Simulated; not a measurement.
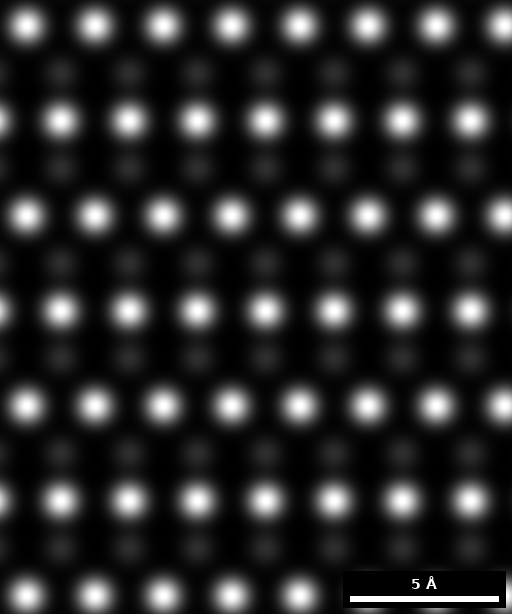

Z-contrast image of a crystal. Simulation: incoherent imaging, intensity Z^1.7 per atom, probe width 0.95 Å, thin sample.

Question: What two-dimensional lattice does the image show, and how large is its cell?

Answer: The pattern repeats on a rectangular net of 2.3 × 6.5 Å.

Question: Which plane group does this projection have?

Answer: p2mm: mirror lines in two perpendicular directions, with twofold points where they cross.

Question: How many columns does the smallest repeating cell hold, and how many levels of brightness?

Answer: 4 columns in the primitive cell of 14.9 Å², with 2 levels of brightness (about 100, 20 % of the brightest, counted from the darkest point).

The crystal is ThAs (P4_2/mmc, No. 131) seen along [210]. Atomic positions: the geometry given to an electronic-structure calculation, possibly off equilibrium; the starting structure was generated, so it need not be a known form of this composition.

Run time: a run of the PBE single point behind this (4 atoms in its input) took 1.9 s (wall time) on 2 threads of AMD EPYC 9R45 (Zen 5). The host was shared, so the time is rough. The program was a development build.
